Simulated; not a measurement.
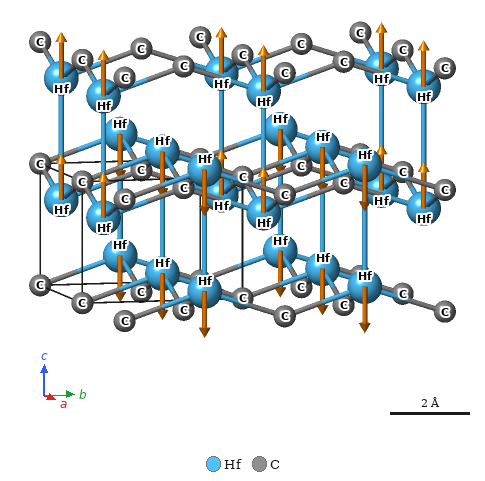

A relaxation of a crystal of HfC (built on the litharge_129 type). The starting structure is drawn; orange arrows show the displacements (the part carried along by the change of the cell is left out), magnified 30 times.

The picture is a ball-and-stick view of the cell of the calculation, repeated 2 × 2 × 2 with one cell outlined, seen slightly off an axis.

Case: litharge type (P4/nmm, No. 129).

Method: DFT PBE, scalar-relativistic, plane waves, PAW.

Input file:
```yaml
crystal:
  lattice:
    - [4.2068175442, 0.0, 0.0]
    - [0.0, 4.2068175442, 0.0]
    - [0.0, 0.0, 3.1104720374]
  atoms:
    - { symbol: Hf, position: [0.0, 0.5, 0.2244518859] }
    - { symbol: Hf, position: [0.5, 0.0, 0.7755481141] }
    - { symbol: C, position: [0.0, 0.0, 0.0] }
    - { symbol: C, position: [0.5, 0.5, 0.0] }
basis:
  ecutwfc: 420
kpoints:
  mp_grid: { grid: [12, 12, 14] }
hamiltonian:
  xc: pbe
scf:
  occupations: { method: gaussian, width: 0.1 }
output:
  forces: true
  stress: true
  eigenvalues: true
relax:
  adjacent_minimum: "off"
  f_tol: 0.01
  max_steps: 80
  cell: { stress_tol: 0.05 }
```

Launched with:
```bash
dft run input.yaml --threads 1 --pin off --max-ram 2560MiB --backend cpu --events-out ev --progress --plain --runs-dir out
```

Question: What happened in the run?

Answer: The largest moves relative to the cell, 0.040 Å, are those of Hf1 and Hf2. Hf2 goes along +c. C stays in place. The volume changes by +0.9 %, with a = b 4.207 → 4.223 Å (+0.4 %), c 3.110 → 3.113 Å (+0.1 %). Near-neighbour distances that change, for instance: Hf1–Hf2 3.433 → 3.484 Å, Hf1–Hf2 (another image) 3.286 → 3.264 Å, Hf1–C3 2.216 → 2.212 Å. Bond angles that change, for instance: C3–Hf1–C3 143.3° → 145.3°, Hf1–C3–Hf1 143.3° → 145.3°. The space group stays P4/nmm (No. 129). The energy falls by 3.1 meV per atom in 4 accepted moves (6 points after the start). Largest force component: 0.31 eV/Å at the start, 0.00038 eV/Å at the end. The pressure goes from −0.58 to 0.02 GPa. The line search rejected the trial step at point 1 of the run, counted from 0. At 1 point the geometry stayed and the basis and grid were re-selected for the new cell (energy shift of 0.2 meV per atom at most each time).

The PBE cell relaxation behind this (4 atoms in its input) took 3.6 min of wall time on one thread of Arm Neoverse V1, with a peak memory of 0.58 GiB. The host was shared, and the program was a development build.
